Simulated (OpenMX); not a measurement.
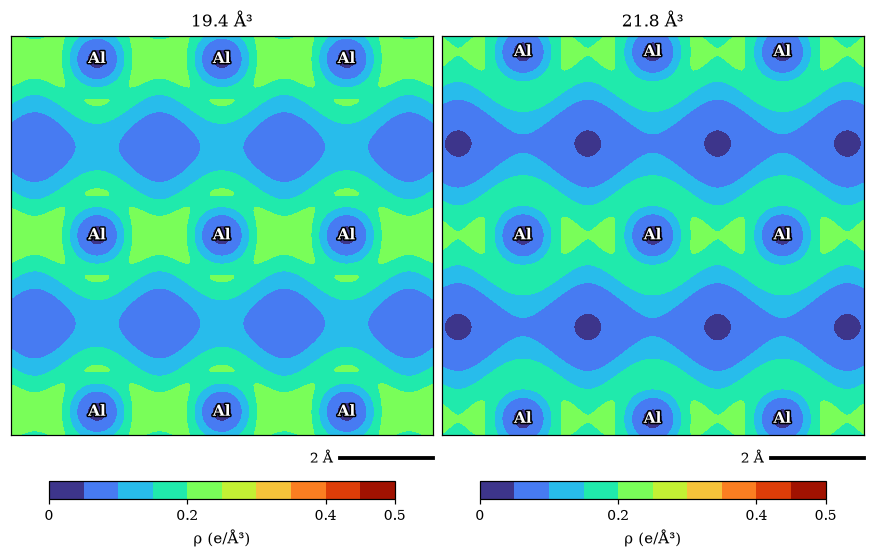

Al. The valence pseudo-density of cells scaled evenly to different volumes (given per atom above each panel), on the (101) plane of each (indices in the axes of the cell below), at one length scale and on one colour scale.

A generated structure, not necessarily the stable one.

These are results of Kohn-Sham DFT of a periodic cell, PBE, OpenMX 2013 PBE set in OpenMX, not measurements.

The density is the valence pseudo-density of a pseudopotential calculation; it isn't the true density close to the nuclei.

The largest cell:

```xyz
1
Lattice="2.7925 0.0000 0.0000 0.0000 2.7925 0.0000 0.0000 0.0000 2.7925" Properties=species:S:1:pos:R:3 pbc="T T T"
Al    0.0000    0.0000    0.0000
```

| volume (Å³/atom) | Al–Al contact in the plane (Å) | ρ at its midpoint (e/Å³) | pressure (GPa) | 
| --- | --- | --- | --- |
| 19.36 | 2.685 | 0.227 | 2.0 | 
| 20.97 | 2.758 | ? | ? | 
| 21.78 | 2.792 | 0.201 | −4.7 | 

**Estimate the missing row, and compare with the calculation.**

Over the known rows ln ρ falls by 1.14 per Å of Al–Al distance (the line through the two), which gives 0.209 e/Å³ at 2.758 Å; the calculation gives 0.209 e/Å³. For the pressure, a straight line in volume between the neighbouring rows gives −2.5 GPa; the calculation gives −2.9, lower because pressure rises ever faster on compression.

Run times: 3 timed runs behind this (PBE single point) took 13 to 14 s of wall time each, on one thread of Arm Neoverse V2. Launch command: `openmx Al.dat -nt 1 > Al.std`. The hosts were shared with other jobs.
